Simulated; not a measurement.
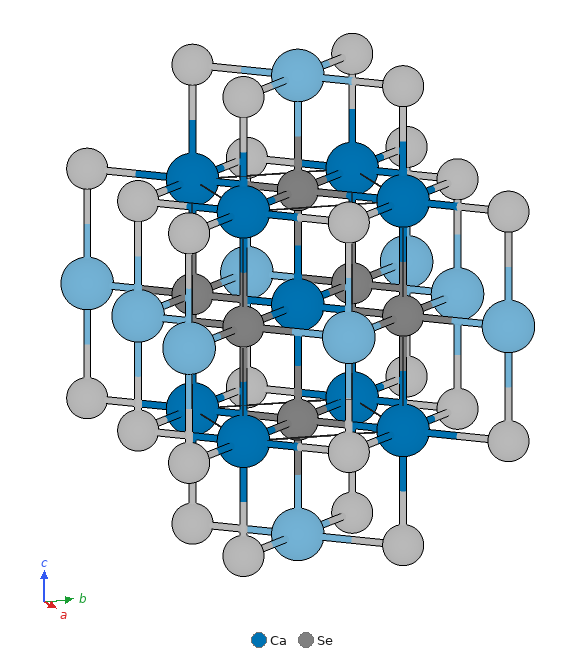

Structure drawing (ball-and-stick), viewed slightly off an axis. The conventional unit cell is drawn as a box. Periodic images bonded to atoms of the box are shown as well, in fainter colours.

CaSe, space group Immm (No. 71), a = 4.142 Å, b = 4.251 Å, c = 5.935 Å, α = 90.00°, β = 90.00°, γ = 90.00°. Starting structure: a structure type filled with these elements by a generator (whether the compound takes this form wasn't checked). The cell was then strained or its atoms displaced on purpose. It was the input of a calculation with the program.

This one geometry was computed with an electronic-structure code (DFT, plane waves, PAW) at three levels of theory: PBE, HSE06 and r2SCAN. It was relaxed with r2SCAN and then strained.

How does the band gap change with the level of theory?

Answer. PBE: a gap of 1.98 eV, indirect; r2SCAN: a gap of 2.44 eV, indirect; HSE06: a gap of 2.91 eV, indirect.

Collect the results in a table.

Answer.
| level | cutoff (eV) | k-mesh of the run's cell | gap (eV) | pressure (GPa) |
| --- | --- | --- | --- | --- |
| PBE | 420 | 8×8×8 | 1.98 | 0.6 |
| HSE06 | 420 | 6×6×6 | 2.91 | 0.2 |
| r2SCAN | 500 | 8×8×8 | 2.44 | 0.0 |

Gaps are taken on the k-mesh, the band path or extra points of each run.

Wall-clock times with 2 atoms in the input: PBE single point, 1.5 s; r2SCAN single point, 4 s; HSE06 single point, 40 s. They ran on 4 threads (processor not recorded). This isn't a like-for-like benchmark. The program was a development build.
